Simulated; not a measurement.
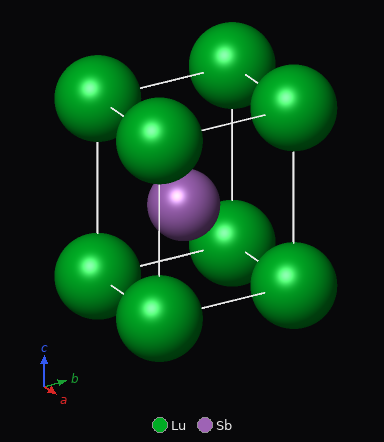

Drawn in the spheres-only manner and seen slightly off an axis. Thin lines show the conventional unit cell, with boundary atoms drawn in all their periodic places.

LuSb, tungsten carbide (WC) type, space group P-6m2 (No. 187), a = 4.206 Å, b = 4.206 Å, c = 3.823 Å, α = 90.00°, β = 90.00°, γ = 120.00°. The structure comes from a structure type filled with these elements by a generator (whether the compound takes this form wasn't checked). Earlier steps of the study, as a rule a relaxation of our own, may have changed the cell and positions, so they can lie some per cent off the listed ones. The program was used for an electronic-structure calculation on it.

This one geometry was computed with an electronic-structure code (DFT, plane waves, PAW) at five levels of theory: LDA, r2SCAN, PBE with spin-orbit coupling, PBE and PBEsol.

Which level gives the highest pressure at this volume, and what does that say about its equilibrium volume?

Answer. Highest: PBE with spin-orbit coupling (-0.2 GPa) and PBE (0.0 GPa), which points to the largest equilibrium volume. Lowest, with the smallest volume: LDA (-4.8 GPa). Levels within 0.5 GPa of each other can't be told apart.

How does the band gap change with the level of theory?

Answer. All levels give a metal.

Collect the results in a table.

Answer.
| level | cutoff (eV) | k-mesh of the run's cell | gap (eV) | pressure (GPa) |
| --- | --- | --- | --- | --- |
| LDA | 420 | 10×10×8 | metal | -4.8 |
| r2SCAN | 500 | 10×10×8 | metal | -0.6 |
| PBE with spin-orbit coupling | 420 | 10×10×8 | metal | -0.2 |
| PBE | 420 | 10×10×8 | metal | 0.0 |
| PBEsol | 420 | 10×10×8 | metal | -2.7 |

Gaps are taken on the k-mesh or band path of each run.

Wall times with 2 atoms in the input: LDA single point, 6.5 s; PBEsol single point, 6.5 s; r2SCAN single point, 15 s; PBE single point, 30 s; PBE single point with spin-orbit coupling, 43 s. They ran on 2 threads of Arm Neoverse V2. Launch command: `dft run input.yaml --threads 2 --pin off --max-ram 2662MiB --backend cpu --events-out ev --progress --plain --runs-dir out`. This isn't a like-for-like benchmark. The hosts were shared, so the times are rough. The program was a development build.
